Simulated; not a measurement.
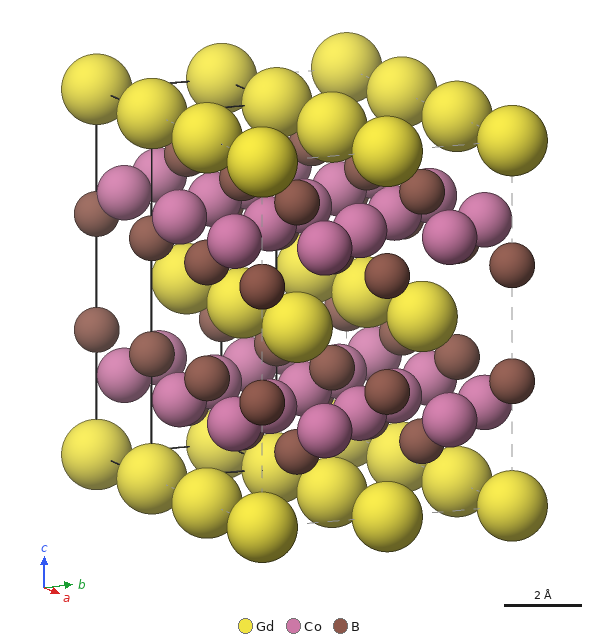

View slightly off an axis, drawn as a spheres-only model. One conventional unit cell is drawn solid; the view covers 3×2×1 cells. Cell: a = 3.588 Å, b = 3.588 Å, c = 9.779 Å, α = 90.00°, β = 90.00°, γ = 90.00°.

The stoichiometry is GdCo2B2. The lattice is body-centred tetragonal and the space group I4/mmm (No. 139). It belongs to the family called ThCr₂Si₂ type. It has 10 atoms to the cell (2 Gd, 4 Co, 4 B). The Gd atoms are each bonded to ten B and eight Co (about 3.0 to 3.3 Å to B, 3.0 Å to Co). B is linked to five Gd and four Co (about 3.0 to 3.3 Å to Gd, 2.0 Å to Co). Some metal-metal contacts may not be counted.

Origin of the cell: a structure type known for this compound. It was relaxed at fixed volume with DFT PBE, spin-orbit coupling, plane waves, PAW.

At this level of theory the cell isn't at rest (stretched, at -5 GPa), so its distances can differ from those at equilibrium, the more so the softer the solid.

Timing: the PBE fixed-volume relaxation with spin-orbit coupling behind this (5 atoms in its input) needed 1.8 min on 4 threads of AMD EPYC 9R45 (Zen 5), with a peak memory of 1.8 GiB. The host was shared, and the program was a development build.
